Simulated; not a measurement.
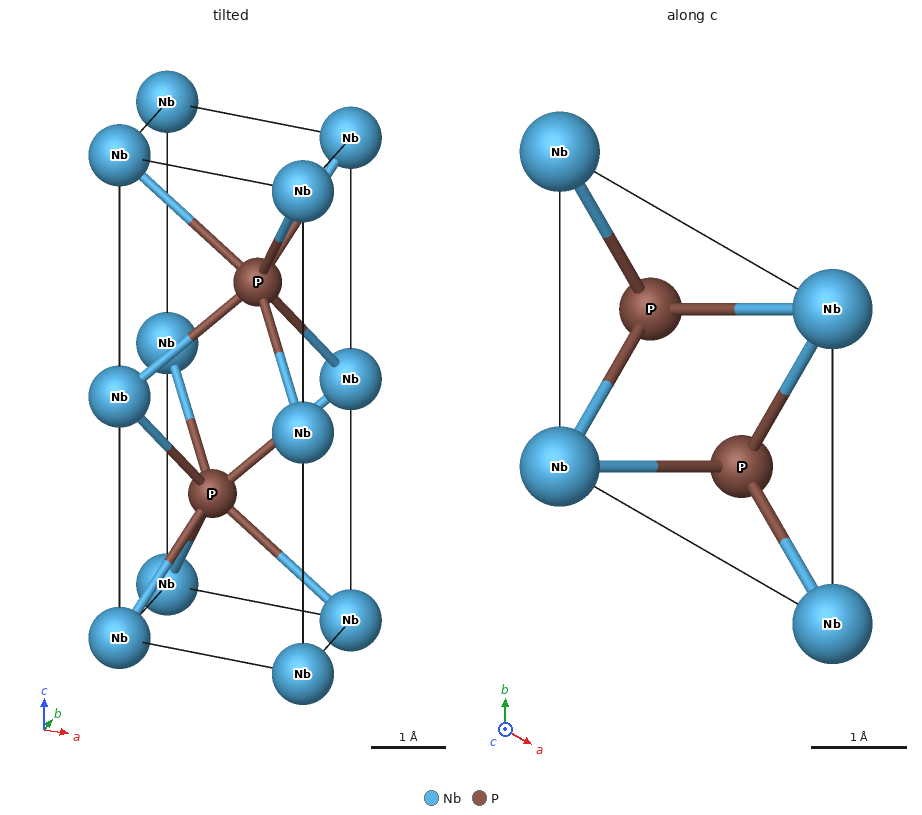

The figure gives a ball-and-stick picture of the atoms, viewed slightly off an axis and along the c axis. The wireframe shows the conventional unit cell. Cell: a = 3.31 Å, b = 3.31 Å, c = 6.72 Å, α = 90.00°, β = 90.00°, γ = 120.00°.

The initial geometry was a structure type filled with these elements by a generator (whether the compound takes this form wasn't checked). Earlier steps of the study may have refined or changed the cell and positions. It was run through an electronic-structure code as a DFT input.

**State composition, symmetry and coordination.**

Chemical formula NbP. It is primitive hexagonal, space group P6_3/mmc (No. 194). Type of structure: nickel arsenide (NiAs) type. Cell content 2 Nb, 2 P; Z = 2. The coordination shell of Nb holds six P in a distorted octahedral arrangement at about 2.5 Å. Each P has six Nb in a trigonal prismatic arrangement at about 2.5 Å. Not all metal-metal contacts are counted. The bonds build a three-dimensional framework.

Level of theory: DFT PBEsol, scalar-relativistic, plane waves, PAW. Settings were wavefunction cutoff 420 eV, 15×15×8 k-mesh, Gaussian smearing of 0.1 eV, no spin polarisation.

**Classify it as metallic or gapped, with the value.**

A metal: bands cross the Fermi level.

**List the Bader charges.**

Nb +1.16 e; P -1.16 e.

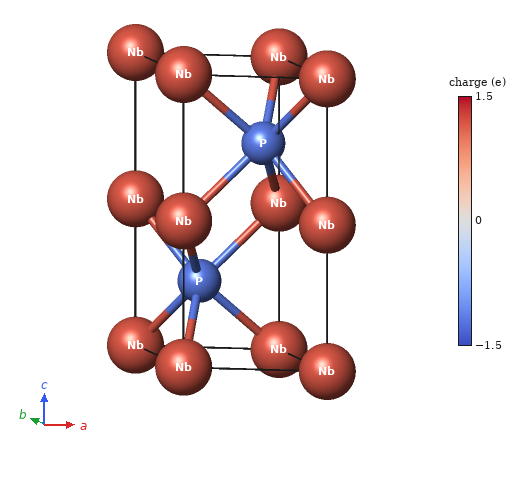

The atoms coloured by those charges. The run's cell of 4 atoms is drawn.

**Can this geometry be taken as optimised?**

No. All forces vanish to within 0.01 eV/Å. The pressure is -5.4 GPa, so the cell would contract.

Cost: the PBEsol single point behind this (4 atoms in its input) took 50 s of wall time on one thread of Arm Neoverse V1, with a peak memory of 0.5 GiB. Launch command: `dft run input.yaml --threads 1 --pin off --max-ram 2048MiB --backend cpu --events-out ev --progress --plain --runs-dir out`. The host was shared with other jobs. The program was a development build.
